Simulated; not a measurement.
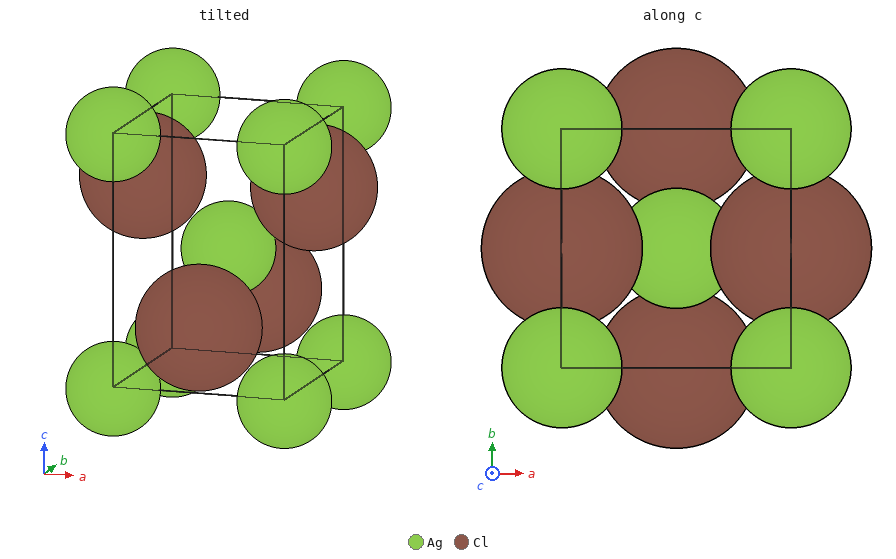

Space-filling representation of a periodic structure, projected slightly off an axis and along the c axis. The conventional unit cell is drawn as a box.

AgCl, space group Imm2 (No. 44), a = 4.145 Å, b = 4.322 Å, c = 5.986 Å, α = 90.00°, β = 90.00°, γ = 90.00°. Starting structure: a structure type filled with these elements by a generator (whether the compound takes this form wasn't checked). The cell was then strained or its atoms displaced on purpose. It went into a calculation with the program.

This one geometry was computed with an electronic-structure code (DFT, plane waves, PAW) at three levels of theory: r2SCAN, PBE and HSE06. It was relaxed with r2SCAN and then strained.

How does the band gap change with the level of theory?

Answer. PBE: a gap of 1.22 eV, direct; r2SCAN: a gap of 1.61 eV, direct; HSE06: a gap of 2.67 eV, direct.

Collect the results in a table.

Answer.
| level | cutoff (eV) | k-mesh of the run's cell | gap (eV) | pressure (GPa) |
| --- | --- | --- | --- | --- |
| r2SCAN | 500 | 8×8×8 | 1.61 | 0.0 |
| PBE | 420 | 8×8×8 | 1.22 | 1.1 |
| HSE06 | 420 | 6×6×6 | 2.67 | 1.0 |

Gaps are taken on the k-mesh, the band path or extra points of each run.

Wall-clock times with 2 atoms in the input: PBE single point, 7.1 s; r2SCAN single point, 15 s; HSE06 single point, 3.6 min. They ran on 4 threads (processor not recorded). Launch command: `dft run input.yaml --threads 4 --pin off --max-ram 3686MiB --backend cpu --events-out ev --progress --plain --runs-dir out`. This isn't a like-for-like benchmark. The program was a development build.
